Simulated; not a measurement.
Mg2Si

Input file:

```
crystal:
  lattice:
    - [0.0475344478, 3.1689631853, 3.1689631853]
    - [3.1689631853, 0.0475344478, 3.1689631853]
    - [3.2164976331, 3.2164976331, 0.0]
  atoms:
    - { symbol: Si, position: [0.0, 0.0, 0.0] }
    - { symbol: Mg, position: [0.2488965134, 0.2488965134, 0.2511034866] }
    - { symbol: Mg, position: [0.7511034866, 0.7511034866, 0.7488965134] }
kpoints:
  mp_grid: { grid: [8, 8, 8] }
  band_path:
    path:
      - [0.0, 0.0, 0.0]
      - [0.5, 0.0, 0.5]
      - [0.625, 0.25, 0.625]
      - [0.375, 0.375, 0.75]
      - [0.5, 0.5, 0.5]
      - [0.5, 0.25, 0.75]
      - [0.5, 0.5, 0.0]
    npoints: 1
hamiltonian:
  xc: pbe
scf:
  occupations: { method: fermi_dirac, width: 0.02 }
  n_extra_bands: 4
output:
  forces: true
  stress: true
  eigenvalues: true
  write_density: true
  write_potential: true
  elf: true
  volumetric_format: npy
```

Run with:

```sh
dft run input.yaml --threads 4 --pin off --max-ram 4608MiB --backend cpu --events-out ev --progress --plain --runs-dir out
```

Below, planes, directions and counts refer to the conventional cell (a = 4.41 Å, b = 4.55 Å, c = 6.34 Å, α = 90.00°, β = 90.00°, γ = 90.00°).

Space group Immm; started from the antifluorite prototype, which need not be the ambient phase; changed on purpose from its base cell (shear xy strain +3.0%).

Level of theory: DFT, PBE, plane waves, PAW.

Predict the valence pseudo-density and electron localisation function between the atoms.

Answer. Mg–Si (2.72 Å): the density is about 0.24 e/Å³ at the midpoint; the ELF peaks at about 0.85 in the valence shell of Si, 1.1 Å from its nucleus, and is about 0.80 at the midpoint.

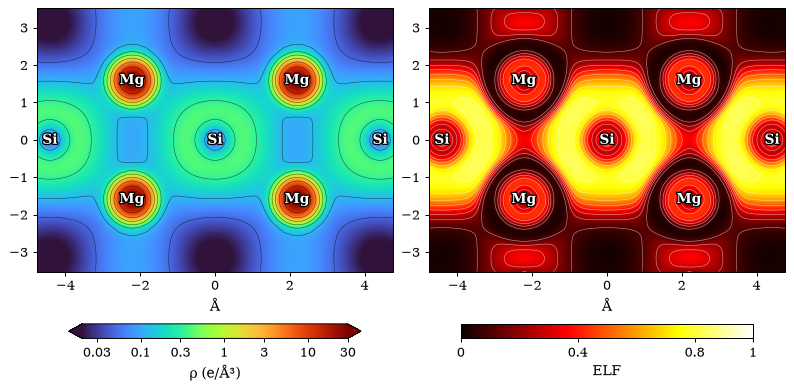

Computed valence pseudo-density and electron localisation function on the (010) plane of the conventional cell, in this order. 

In a PAW calculation such maps are meaningful between the atoms, not at the nuclei.

Run time: the PBE single point behind this (3 atoms in its input) took 3 s on 4 threads of Intel Xeon at 2.5 GHz (Skylake/Cascade Lake), with a peak memory of 0.42 GiB. The host was shared, and the program was a development build.
